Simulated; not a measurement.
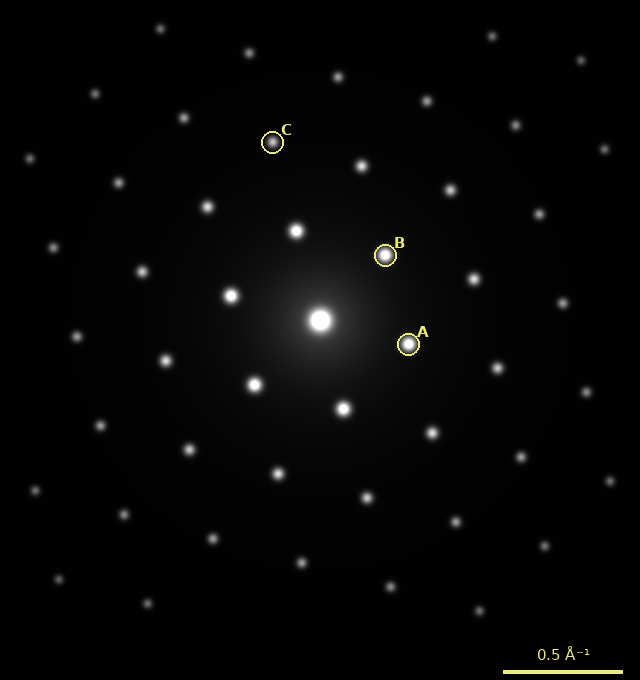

Simulated selected-area electron diffraction pattern (100 kV, kinematic approximation, thin crystal, B = 0.5 Å² for all atoms). The zone axis points towards the electron source and the pattern is seen from the source side.

The sample is ThP, space group Pm-3m (No. 221), a = 3.64 Å. Structure: the input geometry of an electronic-structure calculation (not necessarily at equilibrium); the starting structure was generated, so it need not be a known form of this composition.

Spot A is indexed -1 1 0 and spot B -1 0 1.

**Index the other marked spot.**

C = −2A + 2B = 0 -2 2 (d = 1.288 Å).

**Which zone axis is this?**

The cross product of A and B is parallel to [111]; every spot obeys hu + kv + lw = 0.

**What are the spacings of A and B and the angle between them?**

d(A) = 2.575 Å, d(B) = 2.575 Å, and the angle is 60.0°.

Run time: a run of the PBE single point behind this (2 atoms in its input) took 1.7 s (wall time) on 2 threads of Intel Xeon Platinum 8488C (Sapphire Rapids). The host was shared with other jobs. The program was a development build.
